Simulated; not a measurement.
System: Ta₂N.

Method: a formula put on the sites of a structure type, uncorrected energy per atom over the elements' standard states (H N O F Cl as gases), plane-wave PAW DFT, cell and atoms relaxed at 0 K and 0 GPa, spin start parallel or as listed, metals to 4 meV/atom. Level: PBE, no spin polarisation.

```tsv
setting	value
wave cutoff	420 eV
```

The names give the starting types; a cell can relax into another structure.

Predict the formation energy of each starting structure type. The cases: Ti2Pd type; cuprite type; Th2Ag type.

The lowest is Th2Ag type, at −0.262 eV/atom; the next, cuprite type, is 0.078 eV/atom higher.

```csv
starting structure type,formation energy (eV/atom),volume per atom (Å³),final space group number
Ti2Pd type,-0.145,13.18,139
cuprite type,-0.184,16.26,224
Th2Ag type,-0.262,12.95,140
```

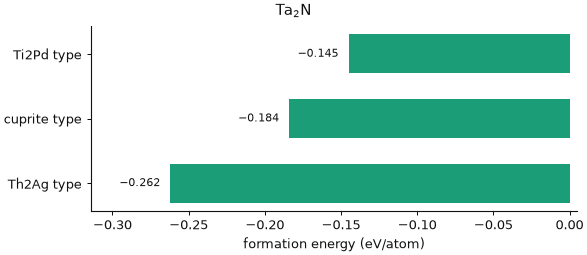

Note: no spin polarisation, a magnetic state may lie lower.

Timing: 3 timed runs behind this (PBE cell relaxation; inputs of 3 to 6 atoms) needed 17 s to 2.5 min of wall time each, on one thread of Intel Xeon 6975P-C (Granite Rapids). The hosts were shared with other jobs. The program was a development build.
